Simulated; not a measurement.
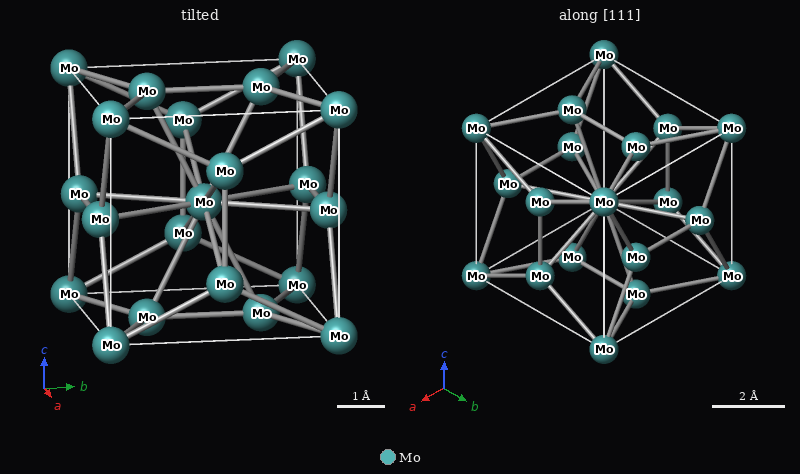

A ball-and-stick rendering, viewed slightly off an axis and along [111]. The lines enclose the conventional unit cell; boundary atoms appear with their images.

The element is molybdenum. Its lattice is primitive cubic, its space group Pm-3n (No. 223). It belongs to the family called β-tungsten (A15) type. The cell holds eight atoms. Taking every contact within bonding distance, one finds Mo 6 to 12 (mean 7.5). Some metal-metal contacts may not be counted.

Provenance: a textbook structure type filled with this element (whether it is the usual form wasn't checked). Atoms and cell were optimised with the program, DFT r2SCAN, scalar-relativistic, plane waves, PAW.

Time and hardware: the r2SCAN cell relaxation behind this (8 atoms in its input) took 3.5 min of wall time on one thread (processor not recorded). The program was a development build.
